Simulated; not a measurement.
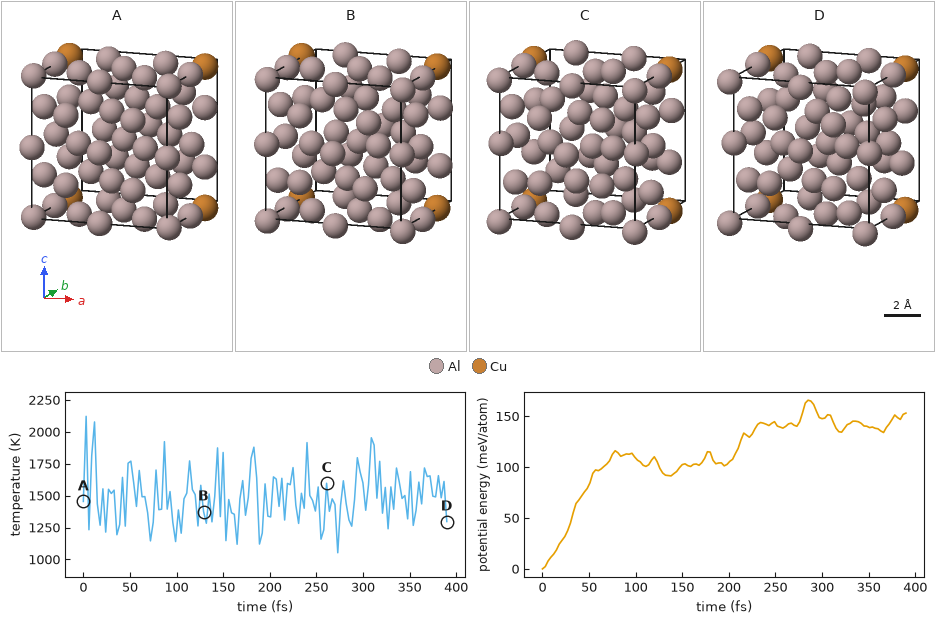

Molecular dynamics of Al with an interstitial Cu (33 atoms in the cell), 390 fs long. Frames (A at 0 fs, B at 129 fs, C at 261 fs, D at 390 fs) and the history of the run. Style: spheres-only. Shown: the simulation cell, slightly off an axis.

Level of theory: DFT PBE, scalar-relativistic, plane waves, PAW. Run with plane-wave cutoff 420 eV; k-point mesh 2 × 2 × 2; Fermi-Dirac smearing 0.15 eV; Langevin thermostat (NVT); set temperature 1500 K; time step 3 fs; friction 0.5 per fs.

### What do the frames and curves show?

The mean temperature in the second half is 1507 K (standard deviation 178 K). The potential energy in the second half lies on average 140 meV per atom above the first frame. In the second half of the run the atoms are, in the root-mean-square, this far from where they began (common drift taken out): Al 0.29 Å, Cu 0.27 Å. That is small against the typical shortest distance between atoms in the first frame, about 2.7 Å: the atoms vibrate about their sites and the arrangement holds. The friction is so strong that the slow modes are overdamped, and the motion no longer resembles free dynamics.

Limits of the set-up: the k-point mesh may be coarse for a cell with partly filled bands; the periodic images lie only 8.1 Å apart, so the values are limited by the cell's size.

Cost: 21 min on 2 threads of Arm Neoverse V2, with other jobs on the host, peak memory 1.2 GiB.

PAW datasets: the set soft_1.
